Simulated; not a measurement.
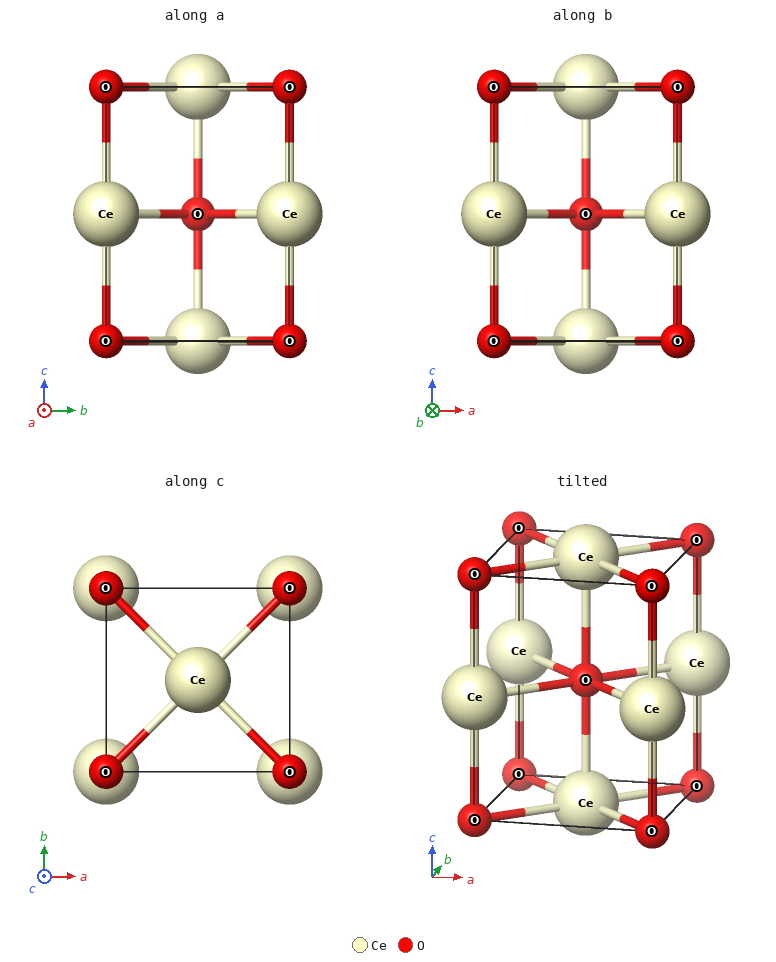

View along the a axis, along the b axis, along the c axis and slightly off an axis, drawn as a ball-and-stick model. Lines trace the edges of the conventional unit cell.

Lattice parameters: a = 3.5431 Å, b = 3.5431 Å, c = 4.9105 Å, α = 90.000°, β = 90.000°, γ = 90.000°.

Q: Convert the drawing into a CIF with its space group and independent sites.

A:
```cif
data_structure
_symmetry_space_group_name_H-M 'I 4/m m m'
_symmetry_Int_Tables_number 139
_cell_length_a 3.5431
_cell_length_b 3.5431
_cell_length_c 4.9105
_cell_angle_alpha 90.000
_cell_angle_beta 90.000
_cell_angle_gamma 90.000
_cell_volume 61.65
loop_
_atom_site_label
_atom_site_type_symbol
_atom_site_symmetry_multiplicity
_atom_site_Wyckoff_symbol
_atom_site_fract_x
_atom_site_fract_y
_atom_site_fract_z
_atom_site_occupancy
Ce1 Ce 2 b 0.0000 0.0000 0.5000 1
O1 O 2 a 0.0000 0.0000 0.0000 1
```

Origin of the cell: a structure type filled with these elements by a generator (whether the compound takes this form wasn't checked). The cell was then strained or its atoms displaced on purpose. It was set up as input for a calculation with the program.

Run time: the r2SCAN single point behind this (4 atoms in its input) was stopped at its time limit after 2.8 min of wall time on 2 threads of Arm Neoverse V1, with a peak memory of 1.6 GiB. Command: `dft run input.yaml --threads 2 --pin off --max-ram 2662MiB --backend cpu --events-out ev --progress --plain --runs-dir out`. The host was shared with other jobs. The program was a development build.
